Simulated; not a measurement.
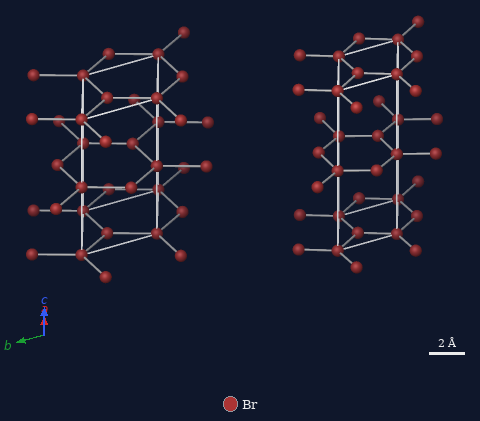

Two geometries of crystalline Br (built on the C_186 type) (coarse preliminary run), drawn at one scale. One is the start of a relaxation, the other its converged end. The picture is a ball-and-stick view of the cell of the calculation, seen from a free direction.

Method: DFT PBE, scalar-relativistic, plane waves, PAW. Settings: plane-wave cutoff 420 eV; k-point mesh 6 × 6 × 2; occupations gaussian; smearing width 0.1 eV; no spin polarisation; cell and atoms relaxed; force threshold 0.04 eV/Å; at most 70 steps.

Question: Which of the two is the end point?

Answer: The left one is the relaxed one. Case: C type (P6_3mc, No. 186). After 10 accepted moves (13 points after the start) the energy has fallen by 2133 meV per atom. Largest force component: 0.31 eV/Å at the start, 0.0017 eV/Å at the end. Pressure: 35.82 GPa at the start and −0.10 GPa at the end. The line search rejected the trial step at point 8 of the run, counted from 0. The SCF was repeated twice at an unchanged geometry on a basis and grid sized afresh for the cell, which shifted the energy by 30.5 meV per atom at most. The largest moves relative to the cell, 0.023 Å, are those of Br atoms. The drawn cell changes as follows: a = b 3.871 → 4.921 Å (+27.1 %), c 10.640 → 9.017 Å (−15.3 %); the volume changes by +37.0 %. Near-neighbour distances that change, for instance: Br–Br 2.235 → 2.841 Å. The space group (tolerance 0.01 Å) goes from P6_3mc (No. 186) to P6_3/mmc (No. 194). The run took roughly 40 core-seconds on a shared host.
